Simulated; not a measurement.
**AlRu: density, localisation and related maps**

```
Al Ru
1.0
     5.53278    0.00000    0.00000
     0.00000    0.00000   -5.53278
     0.00000    5.53278    0.00000
Al Ru
4 4
Cartesian
  4.1496 1.3832 -4.1496
  1.3832 4.1496 -4.1496
  1.3832 1.3832 -1.3832
  4.1496 4.1496 -1.3832
  2.7664 0.0000 -2.7664
  0.0000 2.7664 -2.7664
  0.0000 0.0000 0.0000
  2.7664 2.7664 0.0000
```

Space group F-43m; a structure generated by program, which may or may not match a known phase; spin-polarised.

Theory: DFT PBE, scalar-relativistic, plane waves, PAW.

The density is the valence pseudo-density of a PAW calculation; it isn't the true density close to the nuclei.

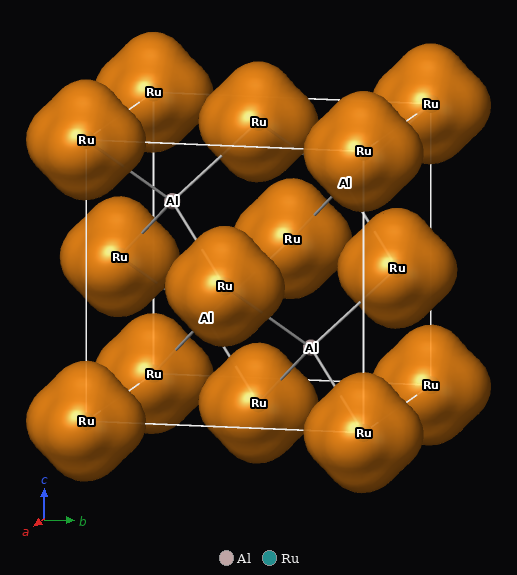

Figure 1. Isosurfaces of the magnetisation density (up minus down) at +0.04 (orange) and −0.04 e/Å³ (purple), seen slightly off an axis. Sticks mark near contacts.

Question: Which atoms carry the moments, and with what signs?

Answer: The largest spin moments sit on Ru: +0.6 μB (×4) in one cell of 8 atoms: parallel main moments, as the calculation's own cell holds one site of this kind. The cell of the calculation (2 atoms) carries 0.8 μB of net spin moment. Only one sign reaches the isovalue.

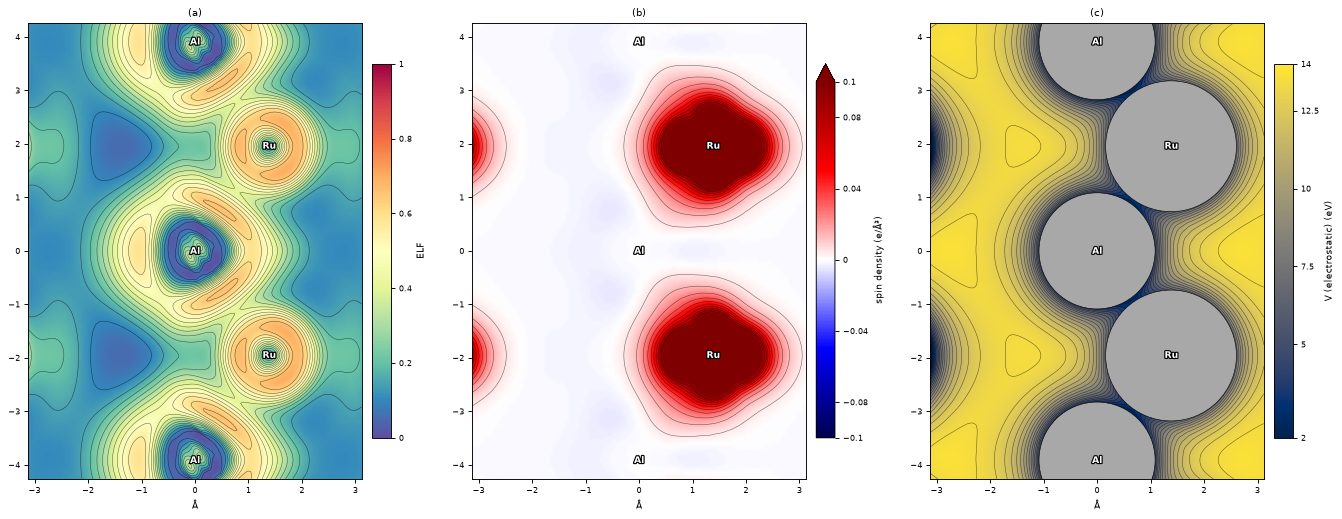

Figure 2. (a) electron localisation function; (b) magnetisation density (up minus down); (c) electrostatic potential energy of an electron on the (011) plane of the conventional cell. Grey discs cover the atomic cores in the potential map.

Question: Read the bonding off the picture.

Answer:
- Atoms in the plane: Al and Ru.
- Al–Ru (2.40 Å): the ELF is about 0.50 at the midpoint.
- The features right at Ru lie inside the PAW spheres, where the map follows smoothed inner orbitals and isn't to be read closely.
- Outside the cores the potential energy rises away from the atoms and is highest about 2.4 Å from the nearest atoms; its zero is arbitrary.

Question: Metal or insulator at this level of theory?

Answer: It is gapless in this calculation (a metal or semimetal).

Question: How much charge does the calculation move between the atoms?

Answer: Electrons move from Al towards Ru. Bader charges: Al +1.55 and Ru −1.55 e.

Time and hardware: the run behind this (2 atoms in its input, 2 SCF iterations) took 2.1 min of wall time on one thread of Intel Xeon at 2.5 GHz (Skylake/Cascade Lake), with a peak memory of 0.56 GiB. Launch command: `dft run input.yaml --threads 1 --pin off --max-ram 2560MiB --backend cpu --events-out ev --progress --plain --runs-dir out`. The host was shared, so the time is rough. The program was a development build.
